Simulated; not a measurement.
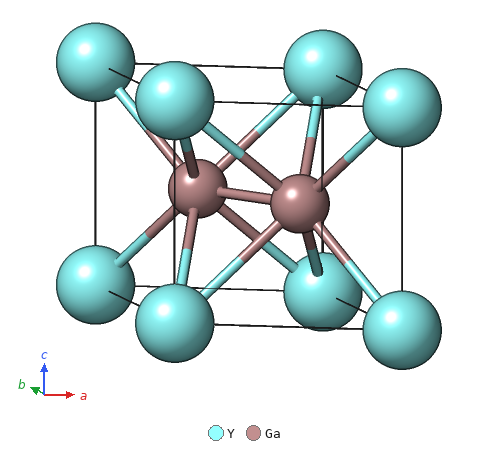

Structure drawing (ball-and-stick), viewed slightly off an axis. Atoms at the boundary of the conventional unit cell (the box) are drawn once for each face, edge or corner they touch. Cell: a = 4.15 Å, b = 4.15 Å, c = 4.06 Å, α = 90.00°, β = 90.00°, γ = 120.00°.

Provenance: a generated cell, made by putting these elements into a known structure type (the compound may or may not exist in this form); not relaxed. An electronic-structure calculation with the program was run on it.

> Give a description of the structure.

Formula: YGa2. It belongs to space group P6/mmm (No. 191) and has a primitive hexagonal lattice. This arrangement goes by the name AlB₂ type. Counting shared atoms by their share gives 1 Y, 2 Ga, or 3 atoms. Y is coordinated by twelve Ga at about 3.1 Å. The Ga atoms are each bonded to six Y and three Ga (about 3.1 Å to Y, 2.4 Å to Ga). The bonds build a three-dimensional framework.

The numbers come from an electronic-structure code, DFT, PAW plane waves, PBE, spin-orbit, using wavefunction cutoff 420 eV, 9×9×8 k-mesh, Fermi-Dirac smearing of 0.051 eV, no moments seeded, so the run stays non-magnetic, spinor wavefunctions.

> Does it come out as a metal, or with a gap?

No gap: in this calculation bands cross the Fermi level.

> Give the Bader charge of each element.

Y +1.52 e; Ga -0.76 e.

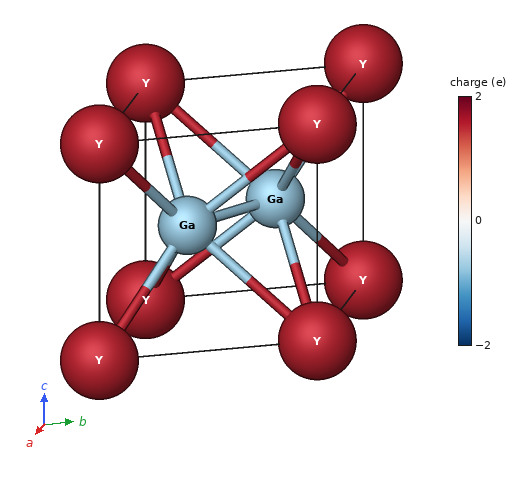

The atoms coloured by those charges. The run's cell of 3 atoms is drawn.

> Has the structure come to rest?

No. All forces vanish to within 0.01 eV/Å. The pressure is 4.0 GPa, so the cell would expand.

Run time: the run behind this (3 atoms in its input) took 42 s (wall time) on 2 threads (processor not recorded). The program was a development build.
